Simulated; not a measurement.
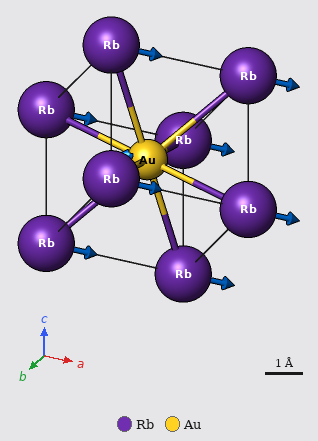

One vibrational mode of crystalline RbAu (a generated structure) at the zone centre. The blue arrows are the displacements of the atoms (eigenvector over the root of the mass), of arbitrary overall length and sign. The picture is a ball-and-stick view of the cell of the calculation, seen from a free direction.

Method: DFT PBE, scalar-relativistic, plane waves, PAW. Set-up: plane-wave cutoff 420 eV; k-point mesh 8 × 8 × 8; occupations fixed; no spin polarisation.

Frequencies are those without the non-analytic (LO–TO) term.

Q: Describe the mode and give its frequency.

A: This is the T₁u mode (triply degenerate; one member of the set is drawn) at 60 cm⁻¹, the only optical level, infrared-active by symmetry. The Rb sublattice moves against the Au sublattice, along a; the kinetic energy is shared as Rb 70 %, Au 30 %. Its infrared intensity is 1.7 (D/Å)²/amu for the set. The value is the transverse one; the longitudinal partner lies at 82 cm⁻¹.

The PBE phonon run behind this took 5.1 min of wall time on one thread of Arm Neoverse N1, with a peak memory of 0.67 GiB. Command: `dft run input.yaml --threads 1 --pin off --max-ram 2560MiB --backend cpu --events-out ev --progress --plain --runs-dir out`. The host was shared, and the program was a development build.
